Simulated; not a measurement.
## PbSe (Clausthalite, Fm-3m) under uniaxial strain along [001]

Aim: how do the optical modes of PbSe (Clausthalite, Fm-3m) shift and split under this strain?

Method: DFT LDA, scalar-relativistic, plane waves, PAW; PAW set soft_1.

## 1. The starting structure

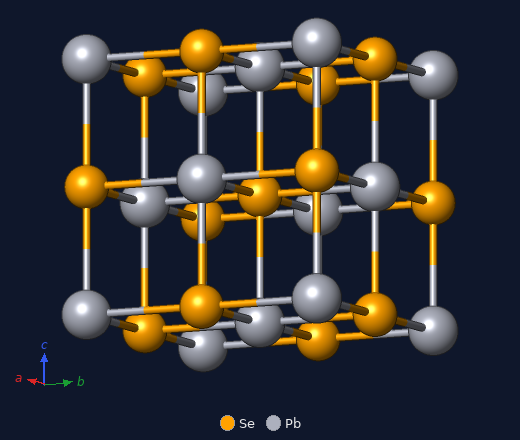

Start, viewed from a free direction; selenium orange, lead light grey. This picture shows the conventional cell, with its axes. Some periodic images of atoms are drawn too.

## 2. Relaxation

Harmonic phonons are second derivatives at a point where the forces vanish, and they are wanted at zero stress, so atoms and cell are relaxed first.

input.yaml

```yaml
crystal:
  lattice:
    - [0.0, 3.06065, 3.06065]
    - [3.06065, 0.0, 3.06065]
    - [3.06065, 3.06065, 0.0]
  atoms:
    - { symbol: Se, position: [0.5, 0.5, 0.5] }
    - { symbol: Pb, position: [0.0, 0.0, 0.0] }
kpoints:
  mp_grid: { grid: [10, 10, 10] }
hamiltonian:
  xc: lda
  pseudopotentials: { kind: paw, paw: { folder: soft_1 }, xc_functional: pbe }
scf:
  occupations: { method: gaussian, width: 0.01 }
output:
  forces: true
  stress: true
  eigenvalues: true
relax:
  adjacent_minimum: "off"
  f_tol: 0.005
  max_steps: 80
  cell: { stress_tol: 0.05 }
```

Run with:

```
$ dft run input.yaml --threads 4 --pin off --max-ram 10240MiB --backend cpu --events-out ev --progress --plain --runs-dir out
```

Numbers of over 12 decimals in the logs are rounded to 6 here.

The log of the run:

```text
Engine: dft, x86_64-unknown-linux-gnu
Pseudopotentials: kind: paw
Pseudopotential: Se, paw, valence charge 16, recommended cutoff 420 eV (normal), soft_1/Se.paw
Pseudopotential: Pb, paw, valence charge 14, recommended cutoff 420 eV (normal), soft_1/Pb.paw
Functional definition: SPW92
  exchange = slater_x
  correlation = pw_c
Crystal: 2 atoms, lattice volume = 57.342 Å³
Basis set: ecut = 420 eV, 1139 PW (Γ)
Bands: 19, of which v1, the nominal top of the filled ones, is band 15 counted from 1 (14 counted from 0)
Symmetry: 48 space group operations
Space group: Fm-3m (ITA 225), of the structure as read, at distance tolerance 3.9e-5 Å
k-points: 47 of 1000
Non-local potential: Se, projectors of the file, l = 0: 2, l = 1: 2, l = 2: 3, l = 3: 1
Non-local potential: Pb, projectors of the file, l = 0: 2, l = 1: 2, l = 2: 2, l = 3: 1
PAW form: soft (Blöchl's): semilocal exchange-correlation on the pseudo side does not see the compensation charge
PAW frozen core: Se, regenerated for the run's functional, and the local potential with it (the file was generated under x = pbe(κ = 0.804, μ = 0.219515), c = pbe(β = 0.066725))
PAW frozen core: Pb, regenerated for the run's functional, and the local potential with it (the file was generated under x = pbe(κ = 0.804, μ = 0.219515), c = pbe(β = 0.066725))
PAW one-centre angular grid: Se, 590 points (default); XC on 64 Gauss nodes
PAW one-centre angular grid: Pb, 590 points (default); XC on 64 Gauss nodes
Initial density: superposition of atomic densities (chi_scale 0.1, normalization cell, long waves kept (reshape's long-wave potential 0.00 eV rms))
Initial wavefunctions: pseudopotential atomic-orbital guess
Functional: x = slater, c = lda
SCF iter   1: F=—  HF=-16988.541381 eV  |F-HF|=—  |Δ(HF+E_count)|=         —  Δρ=2.02e-2  dr2=3.73e-1  ethr=3.10e-3  ⟨swp⟩=6.9  Hψ=4477  notcnv=0
preconditioner: auto → none  [insulator: Δε(μ)=0.396 eV  Ē_g=15.143 eV  σ=0.010 eV  W_gap=1.00  n_scr=14 (ndim 8)  ℏωp=21.9 eV  f_vac=0.000  D(μ)=0.00/eV (n_scr^D=0)  ε∞_Penn≈3.1]
SCF iter   2: F=—  HF=-16988.459046 eV  |F-HF|=—  |Δ(HF+E_count)|=   8.23e-2  Δρ=9.71e-3  dr2=8.27e-2  ethr=1.24e-3  ⟨swp⟩=2.0  Hψ=1438  notcnv=0
SCF iter   3: F=—  HF=-16988.437164 eV  |F-HF|=—  |Δ(HF+E_count)|=   2.19e-2  Δρ=9.03e-4  dr2=3.10e-4  ethr=2.76e-4  ⟨swp⟩=2.5  Hψ=1255  notcnv=0
SCF iter   4: F=—  HF=-16988.436968 eV  |F-HF|=—  |Δ(HF+E_count)|=   1.96e-4  Δρ=2.96e-4  dr2=1.93e-5  ethr=1.03e-6  ⟨swp⟩=2.0  Hψ=2034  notcnv=0
SCF iter   5: F=—  HF=-16988.436966 eV  |F-HF|=—  |Δ(HF+E_count)|=   1.94e-6  Δρ=8.78e-5  dr2=2.52e-6  ethr=6.45e-8  ⟨swp⟩=2.0  Hψ=1598  notcnv=0
SCF iter   6: F=-16988.436965 eV  HF=-16988.436965 eV  |F-HF|=2.28e-8  |Δ(HF+E_count)|=   4.07e-7  Δρ=1.97e-5  dr2=6.30e-8  ethr=3.33e-10  ⟨swp⟩=4.3  Hψ=4691  notcnv=0
SCF 1 converged in 6 iterations: F = -16988.436965 eV  dr2 = 6.30e-8
  greatest PAW one-centre occupation: 1.000 electrons in one spin orbital (limit 2), on the Se atom at site 0 (counted from 0), in its partial waves of l = 2
relax step   1: F+E_penalty+E_count = -16988.43696518 eV  Δ(F+E_penalty+E_count) = +0.000e0 eV  max|allowed force component| = 4.240e-30 eV/Å  Δτ_max = 0.0000 Å  P = -2.100 GPa  Ω = 57.342 Å³  (6 SCF iters, dr2 threshold 1.00e-7 eV, accepted)
Crystal: 2 atoms, lattice volume = 53.999 Å³
Basis set: ecut = 420 eV, 1067 PW (Γ)
Initial density: handed on by an earlier stage of this run
Initial wavefunctions: those handed on with the density
iter 1 solved again at ethr=4.56e-6 eV; its pass at ethr=3.10e-3 eV (dr2=1.37e-3 eV) is discarded
SCF iter   1: F=—  HF=-16988.448495 eV  |F-HF|=—  |Δ(HF+E_count)|=         —  Δρ=1.33e-3  dr2=1.29e-3  ethr=4.56e-6  ⟨swp⟩=2.5  Hψ=6004  notcnv=0
preconditioner: auto → none  [insulator: Δε(μ)=0.017 eV  Ē_g=15.415 eV  σ=0.010 eV  W_gap=0.77  n_scr=14 (ndim 8)  ℏωp=22.6 eV  f_vac=0.009  D(μ)=0.44/eV (n_scr^D=0)  ε∞_Penn≈3.1]
SCF iter   2: F=—  HF=-16988.448202 eV  |F-HF|=—  |Δ(HF+E_count)|=   2.93e-4  Δρ=6.54e-4  dr2=2.88e-4  ethr=4.31e-6  ⟨swp⟩=2.0  Hψ=1108  notcnv=0
SCF iter   3: F=—  HF=-16988.448141 eV  |F-HF|=—  |Δ(HF+E_count)|=   6.18e-5  Δρ=9.21e-5  dr2=2.66e-6  ethr=9.59e-7  ⟨swp⟩=2.0  Hψ=1265  notcnv=0
SCF iter   4: F=—  HF=-16988.448138 eV  |F-HF|=—  |Δ(HF+E_count)|=   2.90e-6  Δρ=3.11e-5  dr2=1.72e-7  ethr=8.88e-9  ⟨swp⟩=2.0  Hψ=1598  notcnv=0
iter 5 did not close the SCF: its close was put off for the readings that it lacked (scf_convergence_deferred on its scf_iter line)
SCF iter   5: F=-16988.448138 eV  HF=-16988.448138 eV  |F-HF|=3.79e-9  |Δ(HF+E_count)|=   2.03e-8  Δρ=3.08e-6  dr2=2.77e-9  ethr=5.72e-10  ⟨swp⟩=2.0  Hψ=1598  notcnv=0
SCF iter   6: F=-16988.448138 eV  HF=-16988.448138 eV  |F-HF|=2.58e-10  |Δ(HF+E_count)|=   1.92e-9  Δρ=8.12e-7  dr2=3.59e-10  ethr=9.23e-12  ⟨swp⟩=1.0  Hψ=2697  notcnv=0
SCF 2 converged in 6 iterations: F = -16988.448138 eV  dr2 = 3.59e-10
relax step   2: F+E_penalty+E_count = -16988.44813767 eV  Δ(F+E_penalty+E_count) = -1.117e-2 eV  max|allowed force component| = 1.972e-29 eV/Å  Δτ_max = 0.0000 Å  P = +1.199 GPa  Ω = 53.999 Å³  energy of the carried Pulay correction = +5.148e-4 eV  (6 SCF iters, dr2 threshold 2.00e-7 eV, accepted)
Crystal: 2 atoms, lattice volume = 55.168 Å³
iter 1 solved again at ethr=8.09e-7 eV; its pass at ethr=3.10e-3 eV (dr2=2.43e-4 eV) is discarded
SCF iter   1: F=—  HF=-16988.452308 eV  |F-HF|=—  |Δ(HF+E_count)|=         —  Δρ=5.00e-4  dr2=1.90e-4  ethr=8.09e-7  ⟨swp⟩=2.5  Hψ=6151  notcnv=0
preconditioner: auto → none  [insulator: Δε(μ)=0.059 eV  Ē_g=15.321 eV  σ=0.010 eV  W_gap=1.00  n_scr=14 (ndim 8)  ℏωp=22.4 eV  f_vac=0.016  D(μ)=0.00/eV (n_scr^D=0)  ε∞_Penn≈3.1]
SCF iter   2: F=—  HF=-16988.452265 eV  |F-HF|=—  |Δ(HF+E_count)|=   4.29e-5  Δρ=2.44e-4  dr2=3.25e-5  ethr=6.34e-7  ⟨swp⟩=2.0  Hψ=1240  notcnv=0
SCF iter   3: F=—  HF=-16988.452261 eV  |F-HF|=—  |Δ(HF+E_count)|=   4.26e-6  Δρ=1.05e-4  dr2=6.91e-6  ethr=1.08e-7  ⟨swp⟩=2.9  Hψ=1590  notcnv=0
SCF iter   4: F=-16988.452260 eV  HF=-16988.452260 eV  |F-HF|=3.82e-10  |Δ(HF+E_count)|=   8.38e-7  Δρ=1.61e-5  dr2=5.73e-8  ethr=6.67e-10  ⟨swp⟩=4.4  Hψ=4208  notcnv=0
SCF 3 converged in 4 iterations: F = -16988.452260 eV  dr2 = 5.73e-8
relax step   3: F+E_penalty+E_count = -16988.45225967 eV  Δ(F+E_penalty+E_count) = -4.122e-3 eV  max|allowed force component| = 1.512e-30 eV/Å  Δτ_max = 0.0000 Å  P = -0.031 GPa  Ω = 55.168 Å³  energy of the carried Pulay correction = +3.297e-4 eV  (4 SCF iters, dr2 threshold 2.00e-7 eV, accepted)
Initial wavefunctions: pseudopotential atomic-orbital guess (no wavefunctions were taken with the density)
iter 1 solved again at ethr=5.82e-8 eV; its pass at ethr=3.10e-3 eV (dr2=1.74e-5 eV) is discarded
SCF iter   1: F=—  HF=-16988.451942 eV  |F-HF|=—  |Δ(HF+E_count)|=         —  Δρ=4.30e-5  dr2=1.65e-7  ethr=5.82e-8  ⟨swp⟩=3.5  Hψ=7317  notcnv=0
preconditioner: auto → none  [insulator: Δε(μ)=0.058 eV  Ē_g=15.325 eV  σ=0.010 eV  W_gap=1.00  n_scr=14 (ndim 8)  ℏωp=22.4 eV  f_vac=0.016  D(μ)=0.00/eV (n_scr^D=0)  ε∞_Penn≈3.1]
SCF iter   2: F=—  HF=-16988.451942 eV  |F-HF|=—  |Δ(HF+E_count)|=   3.83e-7  Δρ=2.13e-5  dr2=3.99e-8  ethr=5.49e-10  ⟨swp⟩=2.0  Hψ=1595  notcnv=0
SCF iter   3: F=—  HF=-16988.451942 eV  |F-HF|=—  |Δ(HF+E_count)|=   3.04e-8  Δρ=4.88e-6  dr2=8.13e-9  ethr=1.33e-10  ⟨swp⟩=2.1  Hψ=1113  notcnv=0
SCF iter   4: F=—  HF=-16988.451942 eV  |F-HF|=—  |Δ(HF+E_count)|=  6.33e-10  Δρ=1.29e-6  dr2=1.03e-9  ethr=2.71e-11  ⟨swp⟩=2.8  Hψ=1532  notcnv=0
SCF iter   5: F=-16988.451942 eV  HF=-16988.451942 eV  |F-HF|=1.09e-11  |Δ(HF+E_count)|=  3.06e-10  Δρ=2.67e-7  dr2=1.83e-11  ethr=1.00e-12  ⟨swp⟩=4.9  Hψ=4870  notcnv=0
SCF 4 converged in 5 iterations: F = -16988.451942 eV  dr2 = 1.83e-11
relax step   4: F+E_penalty+E_count = -16988.45194164 eV  Δ(F+E_penalty+E_count) = +3.180e-4 eV  max|allowed force component| = 2.627e-30 eV/Å  Δτ_max = 0.0000 Å  P = -0.033 GPa  Ω = 55.168 Å³  stress off target by 3.26e-2 GPa  SCF on the basis re-selected at this cell (its energy is not comparable with the rows above)  (5 SCF iters)
basis re-selected at this cell: Δ(F+E_penalty+E_count) = +3.180e-4 eV, ΔP = -0.001 GPa vs the last step (what re-selecting the basis moved, of the pressure what is left beyond the Pulay correction that the steps carried, after the strain that the cell walked since its last selection, with what the two solves' SCF thresholds leave and, on support functions, any second-order correction that the steps lacked; it is no m [...]
SCF converged after 5 iterations
Free energy (F): -16988.451942 eV
Harris-Foulkes:  -16988.451942 eV  (|F-HF|=1.09e-11)
Internal energy: -16988.451942 eV  (E = F + TS)
E sigma→0 (E₀):  -16988.451942 eV
Fermi energy:    9.288013 eV
--- Per-component energies (eV) ---
  E_band       = -423.557680
  E_kinetic    = 404.605412
  E_local      = -3666.318028  (includes V_loc(G=0)·N_el)
  E_nonlocal   = -40.968611
  E_hartree    = 1786.495416
  E_xc         = -290.401987
  E_vxc        = -230.887854  (∫ρ·V_xc dr)
  E_paw        = -12133.242461  (= ΣΔE_a)
  E_vpaw       = -462.978955  (= ΣTr[D̂ρ^β])
  E_aug_tail   = -0.000354  (compensation charges beyond the density's cutoff)
  E_ewald      = -3050.761064
  E_core_change = 2.139736  (= ΣΔE_core)
  E_smearing   = -0.000000  (= −TS)
  E_closure    = 0.000000  (closes the sum)
  Σ components = -16988.451942   (vs F -16988.451942, Δ=0.00e0)
--- Forces (eV/Å), atoms counted from 1 ---
  atom   1  Se    -0.00000000     0.00000000    -0.00000000
  atom   2  Pb    -0.00000000     0.00000000     0.00000000
  max |Σ_I F_I| component: 5.26e-30 eV/Å
--- Stress (GPa, compression-positive) ---
       -0.032648      -0.000000      -0.000000
       -0.000000      -0.032648      -0.000000
       -0.000000      -0.000000      -0.032648
  P = ⅓ Tr σ = -0.0326 GPa (-0.326 kbar)
--- Band table (eV; the first three rows and the last of 47) ---
  k-point 0: bands = [... 11 lower, 2.8590, 7.2143, 7.2143, 7.2143, 13.9346, 13.9346, 13.9346, 15.6754]
  k-point 1: bands = [... 11 lower, 2.5700, 7.2432, 7.2432, 7.4195, 13.1387, 13.4451, 13.4451, 15.4965]
  k-point 2: bands = [... 11 lower, 1.8774, 7.3292, 7.3292, 7.8706, 11.8747, 12.5163, 12.5163, 15.4695]
  k-point 46: bands = [... 11 lower, 1.0245, 4.4480, 5.0020, 7.9898, 11.4909, 13.7529, 14.5167, 16.2368]
--- Relaxed structure (3 steps of the walk, 3 accepted, 1 SCFs on fresh bases) ---
  F+E_penalty+E_count = -16988.45194164 eV   max|allowed force component| = 2.627e-30 eV/Å   (the final SCF, on the basis selected at the relaxed cell)
  cell:  # Å, volume = 55.1677 Å³
    - [0, 3.021470, 3.021470]
    - [3.021470, 0, 3.021470]
    - [3.021470, 3.021470, 0]
  atoms:
    - { symbol: Se, position: [0.5, 0.5, 0.5] }
    - { symbol: Pb, position: [0, 0, 0] }
```

Wall time 20 s (4 threads of AMD EPYC (Zen 3), shared host); peak memory 0.41 GiB; 33 s of CPU time.

Step by step:

| step | energy less that of the first step (eV) | largest force component (eV/Å) | pressure (GPa) | volume (Å³) |
| --- | --- | --- | --- | --- |
| 1 | 0.0000 | 0.0000 | -2.10 | 57.34 |
| 2 | -0.0112 | 0.0000 | 1.20 | 54.00 |
| 3 | -0.0153 | 0.0000 | -0.03 | 55.17 |
| 4* | -0.0150 | 0.0000 | -0.03 | 55.17 |

Relaxation steps marked * repeat the geometry before them on a plane-wave basis chosen anew for their cell, so energy and pressure can jump there.

Forces are held to the 48 operations that the run works with; a distortion that breaks them can't arise in this run.

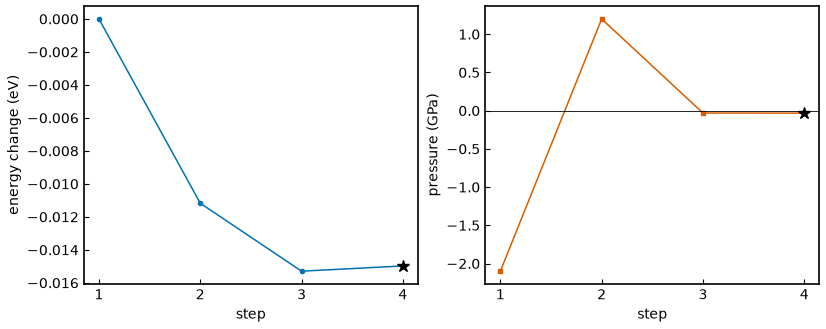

Energy and pressure along the relaxation. Stars mark steps on a basis chosen anew.

| conventional cell, symmetrised | before | after | change |
| --- | --- | --- | --- |
| a (Å) | 6.121 | 6.043 | -1.3 % |
| b (Å) | 6.121 | 6.043 | -1.3 % |
| c (Å) | 6.121 | 6.043 | -1.3 % |
| volume (Å³/atom) | 28.67 | 27.58 | -3.8 % |

The relaxed structure:

```xyz
2
Lattice="0.0000 3.0215 3.0215 3.0215 0.0000 3.0215 3.0215 3.0215 0.0000" Properties=species:S:1:pos:R:3 pbc="T T T"
Se    3.0215    3.0215    3.0215
Pb    0.0000    0.0000    0.0000
```

Numbers from this step:

```yaml
pressure: -0.03265 GPa
volume_per_atom: 27.58 Å³
gap_on_the_k_mesh: 0.05845 eV
```

In this step the volume went from 28.67 to 27.58 Å³/atom.

## 3. Tight relaxation

Phonons need small forces and stress, so the relaxation is finished with tight tolerances on 12×12×12 k points.

input.yaml, the sections that differ from step 2:

```yaml
crystal:
  lattice:
    - [0.0, 3.0214696028, 3.0214696028]
    - [3.0214696028, 0.0, 3.0214696028]
    - [3.0214696028, 3.0214696028, 0.0]
  atoms:
    - { symbol: Se, position: [0.5, 0.5, 0.5] }
    - { symbol: Pb, position: [0.0, 0.0, 0.0] }
kpoints:
  mp_grid: { grid: [12, 12, 12] }
relax:
  adjacent_minimum: "off"
  f_tol: 0.001
  max_steps: 60
  cell: { stress_tol: 0.01 }
# hamiltonian, scf, output: as in step 2
```

The log of the run:

```text
[...]
Crystal: 2 atoms, lattice volume = 55.168 Å³
Basis set: ecut = 420 eV, 1067 PW (Γ)
Bands: 19, of which v1, the nominal top of the filled ones, is band 15 counted from 1 (14 counted from 0)
Symmetry: 48 space group operations
[...]
k-points: 72 of 1728
[...]
k-point 71: bands = [... 11 lower, 0.9759, 4.7181, 4.7181, 8.4065, 11.0081, 14.1517, 14.1517, 16.9940]
--- Relaxed structure (3 steps of the walk, 3 accepted, 1 SCFs on fresh bases) ---
[...]
cell:  # Å, volume = 55.1400 Å³
    - [0, 3.020964, 3.020964]
    - [3.020964, 0, 3.020964]
    - [3.020964, 3.020964, 0]
  atoms:
    - { symbol: Se, position: [0.5, 0.5, 0.5] }
    - { symbol: Pb, position: [0, 0, 0] }
[key lines of the parts left out:]
SCF converged after 4 iterations
Free energy (F): -16988.451681 eV
Fermi energy:    9.296223 eV
P = ⅓ Tr σ = -0.0001 GPa (-0.001 kbar)
```

Run time: 26 s. Hardware: 4 threads; peak memory 0.42 GiB.

Little changed from the start: no atom moved by 0.005 Å and no cell edge by 0.1 %.

This step gave:

- pressure: -8.40e-5 GPa
- volume per atom: 27.57 Å³
- gap on the k-mesh: 0.05652 eV

The forces vanish by symmetry and the pressure is 0.000 GPa, within the tolerances set. The cell now holds 27.57 Å³/atom.

## 4. Zone-centre response at rest

The force constants come from the linear response of the density to a displacement.

The modes at rest are the reference of the series.

input.yaml, the sections that differ from step 3:

```yaml
crystal:
  lattice:
    - [0.0, 3.0209637445, 3.0209637445]
    - [3.0209637445, 0.0, 3.0209637445]
    - [3.0209637445, 3.0209637445, 0.0]
  atoms:
    - { symbol: Se, position: [0.5, 0.5, 0.5] }
    - { symbol: Pb, position: [0.0, 0.0, 0.0] }
output:
  eigenvalues: true
phonons:
  method: dfpt
# kpoints, hamiltonian, scf: as in step 3
# relax: removed
```

The log of the run:

```text
[...]
Crystal: 2 atoms, lattice volume = 55.140 Å³
Basis set: ecut = 420 eV, 1067 PW (Γ), exchange–correlation on 60×60×60 points (8 copies of the dense FFT grid, shifted against one another)
Bands: 19, of which v1, the nominal top of the filled ones, is band 15 counted from 1 (14 counted from 0)
Symmetry: 48 space group operations
k-points: 163 of 1728 (irreducible under 8 space group operations, time reversal used)
[...]
SCF iter   1: F=—  HF=-16988.548532 eV  |F-HF|=—  |Δ(HF+E_count)|=         —  Δρ=2.02e-2  dr2=3.40e-1  ethr=3.10e-3  ⟨swp⟩=6.8  Hψ=15573  notcnv=0
[...]
SCF iter   9: F=-16988.451682 eV  HF=-16988.451682 eV  |F-HF|=0.00e0  |Δ(HF+E_count)|=  7.28e-12  Δρ=2.82e-8  dr2=1.72e-13  ethr=1.00e-12  ⟨swp⟩=5.3  Hψ=13186  notcnv=0
[...]
SCF 1 converged in 9 iterations: F = -16988.451682 eV  dr2 = 1.72e-13
[...]
DFPT response loops at Γ: preconditioner auto → Resta (q_TF=auto, 2.465 Å⁻¹)  ε∞=32.6 (no band partly filled); β = 1.00, the filter's whole step (`scf.mixing.beta` (0.50) is not read by the response loops at its default; to damp them type it under 1.00, their step now; it binds the ground state too); Broyden in place of MSR1
SCF converged after 9 iterations
Free energy (F): -16988.451682 eV
[...]
Internal energy: -16988.451682 eV  (E = F + TS)
E sigma→0 (E₀):  -16988.451682 eV
Fermi energy:    9.296223 eV
[...]
--- Band table (eV; the first three rows and the last of 163) ---
  k-point 0: bands = [... 11 lower, 2.8685, 7.2207, 7.2207, 7.2207, 13.9442, 13.9442, 13.9442, 15.6829]
  k-point 1: bands = [... 11 lower, 2.6633, 7.2407, 7.2407, 7.3674, 13.3491, 13.5873, 13.5873, 15.5418]
  k-point 2: bands = [... 11 lower, 2.1424, 7.3008, 7.3008, 7.7169, 12.2973, 12.8436, 12.8436, 15.4365]
  k-point 162: bands = [... 11 lower, 0.9759, 4.7181, 4.7181, 8.4065, 11.0081, 14.1517, 14.1517, 16.9940]
--- Phonons (Γ-DFPT): 2 representative perturbations + reference, on 163 of 1728 k-points (Σ response iterations 7) ---
  k mesh reduced under 8 symmetry operations, with k and −k counted as one. Each operation leaves every solved perturbation unchanged. A smaller set is not used because it would not reduce the number of displacements times k-points to solve
  ASR residual: 3.381e-5 → 0.000e0 eV/Å²; symmetrization residual: 2.297e-5 eV/Å²
  ASR residual per site (eV/Å²): 3.38e-5 1.09e-6
  Γ frequencies (cm⁻¹): 0.00 0.00 0.00 40.07 40.07 40.07
  non-analytic LO–TO correction: not included (Born effective charges unavailable; polar crystals: no LO–TO splitting at Γ)
```

Wall time 63 s (4 threads); peak memory 0.77 GiB.

Numbers from this step:

```
sum-rule residual before enforcement                    : 3.38e-5 eV/Å²
point group                                             : m-3m
highest optical mode at the zone centre (no LO-TO term) : 40.07 cm⁻¹
lowest optical zone-centre mode                         : 40.07 cm⁻¹
```

Without the LO-TO term. Patterns of degenerate modes are one choice out of their space. The modes at Γ (shares of kinetic energy by element, %):

| mode | frequency (cm⁻¹) | symmetry | Se % | Pb % |
| --- | --- | --- | --- | --- |
| 1 | 0.0 | acoustic | 28 | 72 |
| 2 | 0.0 | acoustic | 28 | 72 |
| 3 | 0.0 | acoustic | 28 | 72 |
| 4 | 40.1 | T1u | 72 | 28 |
| 5 | 40.1 | T1u | 72 | 28 |
| 6 | 40.1 | T1u | 72 | 28 |

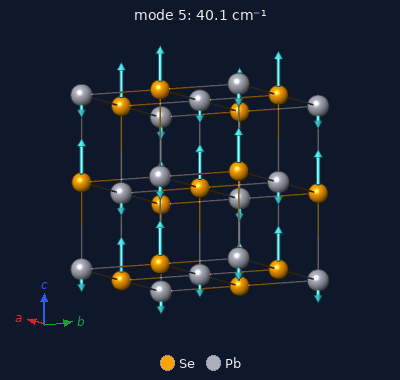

Displacement patterns of mode 5 at Γ; arrows are exaggerated. Some periodic images of atoms are drawn too.

Before it was imposed, the acoustic sum rule was missed by 3.4e-5 eV/Å². Small misses are needed for a sound result but don't prove that mesh and cutoff are converged. The lowest optical mode is real, 40.1 cm⁻¹.

## 5. Relaxation of a member: uniaxial strain of +4 % along [001]

The cell takes a uniaxial strain of +4 % along [001]. The strained length and the angles are held, while the rest of the cell and the atoms relax.

input.yaml, the sections that differ from step 4:

```yaml
crystal:
  lattice:
    - [0.0, 3.0142563061, 3.1418022941]
    - [3.0142563061, 0.0, 3.1418022941]
    - [3.0142563061, 3.0142563061, 0.0]
  atoms:
    - { symbol: Se, position: [0.5, 0.5, 0.5] }
    - { symbol: Pb, position: [0.0, 0.0, 0.0] }
  conventional_axes: [[-1, 1, 1], [1, -1, 1], [1, 1, -1]]
output:
  forces: true
  stress: true
  eigenvalues: true
relax:
  adjacent_minimum: "off"
  f_tol: 0.001
  max_steps: 60
  cell: { stress_tol: 0.01, fix: [c, angles] }
# kpoints, hamiltonian, scf: as in step 4
# phonons: removed
```

The log of the run:

```text
[...]
Crystal: 2 atoms, lattice volume = 57.091 Å³
Basis set: ecut = 420 eV, 1131 PW (Γ)
Bands: 19, of which v1, the nominal top of the filled ones, is band 15 counted from 1 (14 counted from 0)
Symmetry: 16 space group operations
[...]
k-points: 163 of 1728
[...]
k-point 162: bands = [... 11 lower, 1.3304, 3.7044, 5.4919, 5.4919, 12.4363, 14.3327, 14.3907, 14.3907]
--- Relaxed structure (3 steps of the walk, 3 accepted, 1 SCFs on fresh bases) ---
[...]
cell:  # Å, volume = 57.0054 Å³
    - [0.0, 3.011991, 3.1418022941]
    - [3.011991, 0, 3.1418022941]
    - [3.011991, 3.011991, 0]
  atoms:
    - { symbol: Se, position: [0.5, 0.5, 0.5] }
    - { symbol: Pb, position: [0, 0, 0] }
[key lines of the parts left out:]
SCF converged after 5 iterations
Free energy (F): -16988.417047 eV
Fermi energy:    8.784290 eV
P = ⅓ Tr σ = -1.5430 GPa (-15.430 kbar)
```

The job ended after 23 s (4 threads; peak memory 0.51 GiB; 81 s of CPU time).

Little changed from the start: no atom moved by 0.005 Å and no cell edge by 0.1 %.

This step gave:

```
pressure          : -1.543 GPa
gap on the k-mesh : 0.1223 eV
volume per atom   : 28.50 Å³
```

The forces vanish by symmetry.

(Part 1 of 2 ends here.)

[Logs are printed without paths, hosts, clocks, repeated set-up lines and the standing remarks that a program may print on its own settings, such as how far it seeks lower states.]

[Hosts, paths, dates, database ids (printed as entryN), source tags and the programs' standing remarks are cut or masked in the printed files.]
